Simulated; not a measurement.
# Calculations on Si$_{63}$V

Part 1: Relaxation

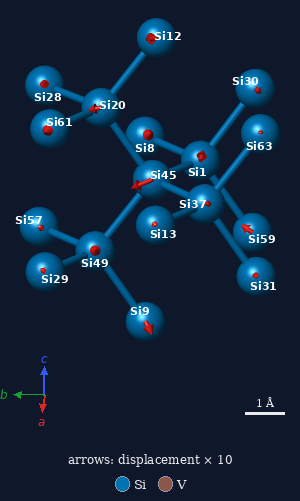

This is a relaxation of a defect cell of composition Si63V (cell charge −1). The starting structure is drawn; red arrows show the displacements, 10 times their true length.

A ball-and-stick model of the atoms within 4.2 Å of the atom that moves most (axes of the cell of the calculation), seen from a free direction.

These are results of DFT, PBEsol, PAW, plane waves, not measurements. Settings: plane-wave cutoff 420 eV; k-point mesh 1 × 1 × 1; mesh shifted by (0.25, 0.25, 0.25); no spin polarisation; atoms relaxed in a fixed cell; force threshold 0.03 eV/Å; at most 80 steps.

Q: Atoms of which element are displaced furthest, and by how much?

A: Silicon: up to 0.064 Å, against 0.045 Å for vanadium.

Q: Describe the change and its energy.

A: The largest moves, 0.064 Å, are those of Si45 and Si51. Si45 goes roughly along [2 3 −1]. Largest moves by element: Si 0.064 Å, V 0.045 Å. The lattice vectors keep their values. Among the contacts that change: Si1–Si8 2.427 → 2.357 Å, Si45–Si49 2.422 → 2.355 Å, Si37–Si45 2.309 → 2.360 Å, Si1–Si45 2.306 → 2.354 Å. Among the angles between lasting bonds that change: Si1–Si45–Si49 107.0° → 109.4°, Si8–Si1–Si45 111.6° → 109.5°. The energy falls by 0.527 eV per cell of the calculation in 2 accepted moves (3 points after the start). The largest force component goes from 0.85 to 0.019 eV/Å. The line search rejected the trial step at point 2 of the run, counted from 0.

Limits of the set-up: the cell is charged, on a uniform background, and energies carry no finite-size correction.

Part 2: Relaxation

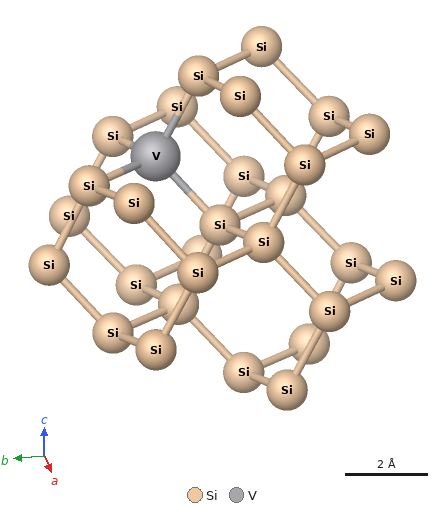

Starting structure of a defect cell of composition Si$_{63}$V (cell charge −1). Style: ball-and-stick. Shown: the atoms within 5.0 Å of the atom that moves most (axes of the cell of the calculation), from a free direction.

All numbers below come from DFT, PBEsol, PAW, plane waves.

Set-up: plane-wave cutoff 420 eV; k-point mesh 1 × 1 × 1; mesh shifted by (0.25, 0.25, 0.25); collinear spin; atoms relaxed in a fixed cell; force threshold 0.03 eV/Å; at most 80 steps.

```xyz
64
Lattice="10.8656 0.0000 0.0000 0.0000 10.8656 0.0000 0.0000 0.0000 10.8656" Properties=species:S:1:pos:R:3 pbc="T T T"
Si   10.8563    0.0102   10.8332
Si    0.0000   10.8646    5.4323
Si   10.8510    5.4134    0.0025
Si    0.0277    5.4204    5.4487
Si    5.3963    0.0024   10.8569
Si    5.4028    0.0345    5.4358
Si    5.4049    5.4109    0.0285
Si    1.4144    1.3733    1.3832
Si    1.3485    1.3678    6.8321
Si    1.3414    6.8039    1.3552
Si    1.3372    6.7708    6.8045
Si    6.7535    1.3237    1.3423
Si    6.7996    1.3473    6.7872
Si    6.7911    6.7873    1.3480
Si    6.7941    6.7947    6.8120
Si    2.7297    2.7453   10.8260
Si    2.7167    2.7199    5.4094
Si    2.7025    8.1688   10.8546
Si    2.7119    8.1457    5.4383
Si    8.1327    2.6858    0.0079
Si    8.1542    2.7242    5.4277
Si    8.1719    8.1285    0.0098
Si    8.1648    8.1734    5.4431
Si    4.1011    4.0836    1.3628
Si    4.0750    4.0610    6.8110
Si    4.0836    9.4732    1.3659
Si    4.0636    9.5309    6.7985
Si    9.5432    4.0759    1.3647
Si    9.5092    4.0641    6.7933
Si    9.5024    9.5255    1.3745
Si    9.5196    9.4999    6.7912
Si    2.7149    0.0062    2.7035
Si    2.7001    0.0133    8.1191
Si    2.7121    5.3965    2.7216
Si    2.6954    5.4208    8.1387
Si    8.1582   10.8205    2.7643
Si    8.1416    0.0146    8.1462
Si    8.1628    5.4250    2.6980
Si    8.1523    5.4541    8.1839
Si    4.0579    1.3821    4.0462
Si    4.0621    1.3839    9.5538
Si    4.0824    6.8154    4.0605
Si    4.0756    6.8254    9.5382
Si    9.4886    1.3576    4.0914
Si    9.4726    1.3073    9.5207
Si    9.4851    6.7679    4.0561
Si    9.5283    6.8140    9.5447
Si    0.0027    2.7036    2.6841
Si    0.0342    2.7188    8.1654
Si   10.8407    8.1611    2.7210
Si   10.8098    8.1816    8.1442
Si    5.4191    2.7035    2.7277
Si    5.4322    2.7602    8.1805
Si    5.4569    8.1125    2.6970
Si    5.4296    8.1321    8.1635
Si    1.3543    4.0970    4.0778
Si    1.3517    4.0992    9.5299
Si    1.3466    9.5164    4.0483
Si    1.3683    9.4785    9.4930
Si    6.7747    4.0917    4.0526
Si    6.8226    4.0654    9.5348
Si    6.7986    9.4987    4.1014
Si    6.7888    9.5102    9.5014
V     5.4392    5.4284    5.4234
```

What does the optimiser find from here?

Answer. After 4 geometry steps the energy has fallen by 0.563 eV per cell of the calculation. Largest force component: 0.9 eV/Å at the start, 0.008 eV/Å at the end. The atom that moves furthest is Si60 (0.075 Å roughly along [1 −1 0]). By element the largest moves are Si 0.075 Å, V 0.071 Å. The cell doesn't change. Some distances before and after: Si12–Si36 2.423 → 2.354 Å, Si7–Si24 2.290 → 2.352 Å, Si13–Si53 2.410 → 2.349 Å, Si60–V64 2.334 → 2.394 Å. Among the angles between lasting bonds that change: Si52–Si60–V64 109.8° → 106.6°, Si15–V64–Si60 110.3° → 107.4°, Si21–Si60–Si38 108.4° → 111.2°.

After the run, drawn alike:

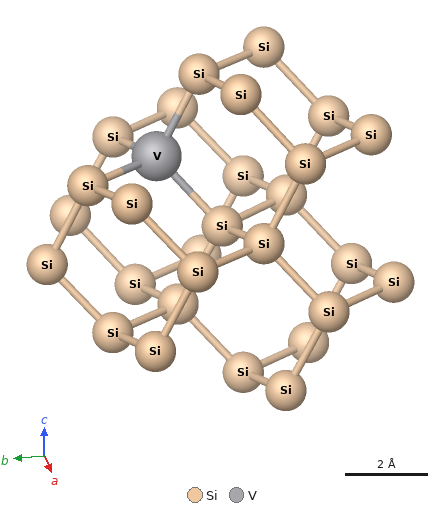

Limits of the set-up: the cell is charged, on a uniform background, and energies carry no finite-size correction.

Part 3: Defect

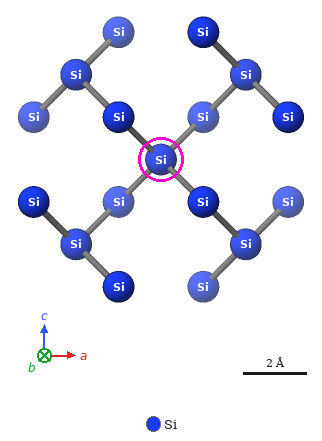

Perfect Si. The picture is a ball-and-stick view of the atoms within 5.4 Å of one point, in a slice 4.2 Å thick across the line of sight, seen along the b axis.

Level of theory: DFT, PBEsol, PAW, plane waves. Settings: plane-wave cutoff 420 eV; k-point mesh 1 × 1 × 1; mesh shifted by (0.25, 0.25, 0.25); no spin polarisation. Fermi-Dirac smearing of 0.01 eV. A uniform background neutralises the charged cell. The axes drawn are those of the host's conventional cell.

A silicon atom is replaced by vanadium at the ringed place, in charge state −1. The supercell has 64 sites, and the atoms are relaxed at the host's cell.

Predict the relaxed surroundings of the defect.

Answer. In the host the Si atom has 4 Si at 2.35 Å; the V atom ends with 4 Si at 2.38 to 2.40 Å. Of the host's atoms, a silicon atom moves furthest from its site, by 0.05 Å.

The relaxed defect, seen from the same direction:

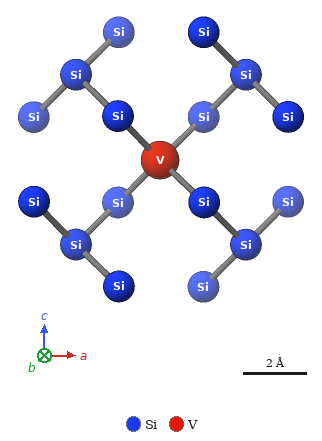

Limits of the set-up: the cell is charged, on a uniform background, and energies carry no finite-size correction.

Of two timed runs behind this (PBEsol relaxation; inputs of 64 atoms), the shorter took 5.1 s of wall time and the longer 87 s, on 7 to 8 threads of Arm Neoverse V2, plus one NVIDIA GB300 GPU for one of the runs. The machines were shared, and the program was a development build.
